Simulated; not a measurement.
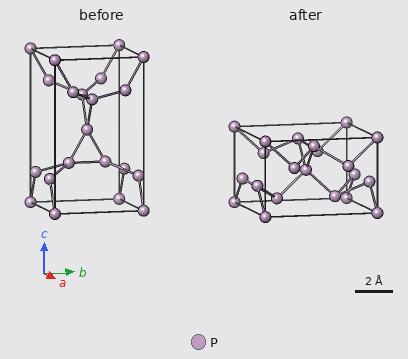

The structure of solid P (a generated structure, set up in I-4m2) (coarse preliminary run) before (left) and after (right) a relaxation, at one scale.

The picture is a ball-and-stick view of the conventional cell (2 times the calculation's cell), seen slightly off an axis. Lengths and directions refer to the drawn axes.

These are results of DFT PBE, scalar-relativistic, plane waves, PAW, not measurements.

The input:
```yaml
crystal:
  lattice:
    - [-2.5387083, 2.5387083, 4.2797784]
    - [2.5387083, -2.5387083, 4.2797784]
    - [2.5387083, 2.5387083, -4.2797784]
  atoms:
    - { symbol: P, position: [0.0, 0.0, 0.0] }
    - { symbol: P, position: [0.99377024, 0.78777731, 0.20599293] }
    - { symbol: P, position: [0.21222269, 0.41821562, 0.20599293] }
    - { symbol: P, position: [0.21222269, 0.00622976, 0.79400707] }
    - { symbol: P, position: [0.58178438, 0.78777731, 0.79400707] }
basis:
  ecutwfc: 420
kpoints:
  mp_grid: { grid: [6, 6, 6] }
hamiltonian:
  xc: pbe
scf:
  occupations: { method: gaussian, width: 0.1 }
  lower_state_search: "off"
output:
  forces: true
  stress: true
  eigenvalues: true
relax:
  adjacent_minimum: "off"
  f_tol: 0.04
  max_steps: 70
  cell: { stress_tol: 0.4 }
```

Command:
```bash
dft run input.yaml --threads 1 --pin off --max-ram 2560MiB --backend cpu --events-out ev --progress --plain --runs-dir out
```

### What changed between the two?

Over 25 accepted moves (28 points after the start) the energy falls by 688 meV per atom. The largest force component goes from 1.8 to 0.0077 eV/Å. The pressure goes from 17.11 to 0.06 GPa. The line search rejected the trial step at point 13 of the run, counted from 0. The SCF was repeated twice at an unchanged geometry on a basis and grid sized afresh for the cell, which shifted the energy by 31.0 meV per atom at most. The largest moves relative to the cell, 0.72 Å, are those of P2, P3, P4 and P5. P5 goes along [0 −1 −3]. Cell: a = b 5.077 → 6.414 Å (+26.3 %), c 8.560 → 4.204 Å (−50.9 %). Volume −21.6 %. Among the contacts that change: P2–P3 5.144 → 2.617 Å, P2–P5 2.092 → 3.329 Å, P2–P3 (another image) 2.208 → 2.383 Å, P1–P2 2.096 → 2.261 Å. Near contacts open: P2–P5 (2.09 → 3.33 Å), P3–P4 (2.09 → 3.33 Å). Bond angles that change, for instance: P2–P1–P5 59.9° → 94.8°, P1–P3–P2 126.2° → 101.8°, P2–P1–P3 138.7° → 117.3°. The space group stays I-4m2 (No. 119). The run took 5.5 min on 1 thread of Intel(R) Xeon(R) Processor @ 2.50GHz (Skylake/Cascade Lake), with other jobs on the host, peak memory 0.38 GiB.
